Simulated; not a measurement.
Given this structure, the geometry relaxed with DFT, PBEsol, plane waves (420 eV) with PAW, scalar-relativistic; the starting structure was generated, so it need not be a known form of this composition, written in its standard cell:

```xyz
8
Lattice="4.8916 0.0000 0.0000 0.0000 4.8916 0.0000 0.0000 0.0000 4.8916" Properties=species:S:1:pos:R:3 pbc="T T T"
Ir    0.0000    0.0000    0.0000
Ir    2.4458    2.4458    2.4458
Ir    1.2229    0.0000    2.4458
Ir    3.6687    0.0000    2.4458
Ir    2.4458    1.2229    0.0000
Ir    2.4458    3.6687    0.0000
Ir    0.0000    2.4458    1.2229
Ir    0.0000    2.4458    3.6687
```

Q: What does the kinematic electron diffraction pattern along [111] look like at 80 kV (B = 0.5 Å²)?

A: The spots form a hexagonal net with both shortest vectors at d = 3.46 Å, 60.0° apart. They are 0 -1 1 (itself too weak to see) and 1 -1 0 (itself too weak to see). The pattern has symmetry 6mm. Reflections such as 0 1 -1, 1 -1 0, 1 0 -1 are allowed by the space group alone, but for these atoms absent or too weak to see.

Strongest reflections with d > 1.06 Å, one of each family (|F|² from tabulated Gaussian fits of the electron scattering factors, times a small damping for the curvature of the Ewald sphere):

```json
{"hkl": "2 -1 -1", "d (Å)": "1.997", "I (strongest = 100)": "100"}
{"hkl": "3 -1 -2", "d (Å)": "1.307", "I (strongest = 100)": "42"}
```

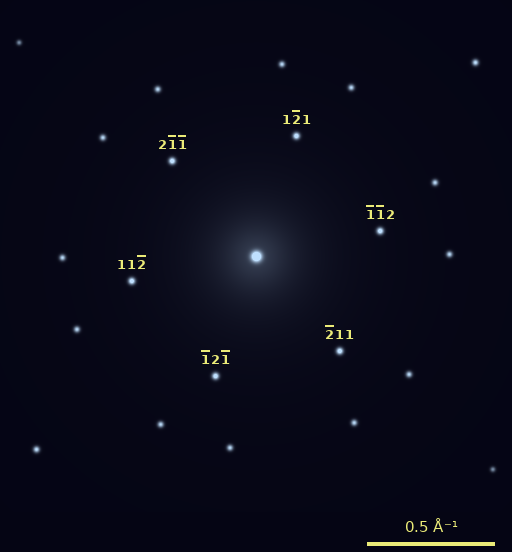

Calculated pattern, seen from the source side with [111] pointing towards the source.

Time and hardware: the PBEsol relaxation behind this (8 atoms in its input) took 7.3 s on 4 threads of Arm Neoverse V1, with a peak memory of 0.53 GiB. Launch command: `dft run input.yaml --threads 4 --pin off --max-ram 8192MiB --backend cpu --events-out ev --progress --plain --runs-dir out`. The host was shared with other jobs. The program was a development build.
